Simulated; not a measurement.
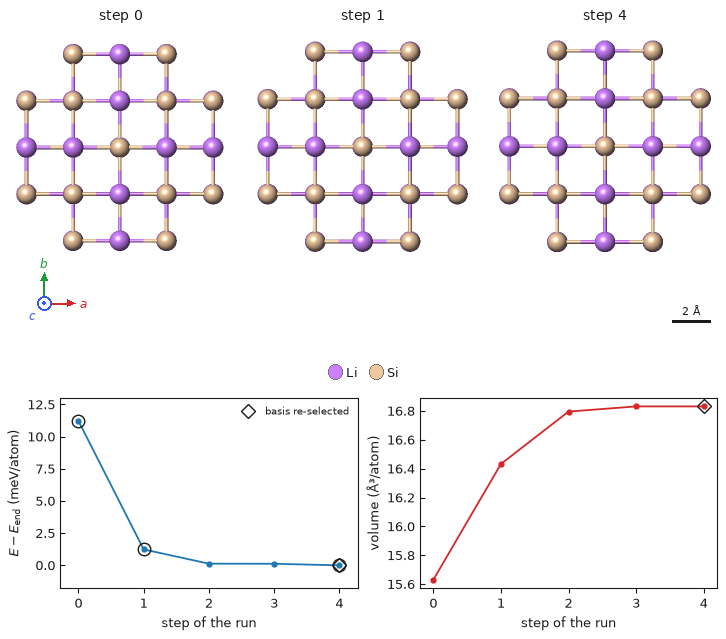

Frames of a relaxation of solid LiSi (built on the rock salt_225 type), marked on the history of the run. Style: ball-and-stick. Shown: the conventional cell (4 times the calculation's cell), along the c axis. Lengths and directions refer to the drawn axes.

Case: rock salt type (Fm-3m, No. 225).

The calculation used DFT PBE, scalar-relativistic, plane waves, PAW. (plane-wave cutoff 420 eV; k-point mesh 20 × 20 × 20; occupations gaussian; smearing width 0.1 eV; no spin polarisation; cell and atoms relaxed; force threshold 0.01 eV/Å; at most 80 steps)

> What happens along the run?

After 3 accepted moves (4 points after the start) the energy has fallen by 11.2 meV per atom. All forces vanish by symmetry, so only the cell relaxes. Pressure: 3.16 GPa at the start and 0.01 GPa at the end. At 1 point the geometry stayed and the basis and grid were re-selected for the new cell (energy shift of 0.1 meV per atom at most each time). The atoms keep their places relative to the cell (all moves are under 0.005 Å). The volume changes by +7.7 %, with a = b = c 5.001 → 5.125 Å (+2.5 %). Some distances before and after: Li–Si 2.500 → 2.563 Å. The space group stays Fm-3m (No. 225). Energy changes below include the shifts from bases selected anew. From step 0 to 1: volume +5.1 %, energy −10.0 meV per atom. From step 1 to 4: volume +2.4 %, energy −1.2 meV per atom.

Run time: the PBE cell relaxation behind this (2 atoms in its input) took 23 s (wall time) on one thread of Arm Neoverse V1, with a peak memory of 0.36 GiB. Command: `dft run input.yaml --threads 1 --pin off --max-ram 2560MiB --backend cpu --events-out ev --progress --plain --runs-dir out`. The host was shared, so the time is rough. The program was a development build.
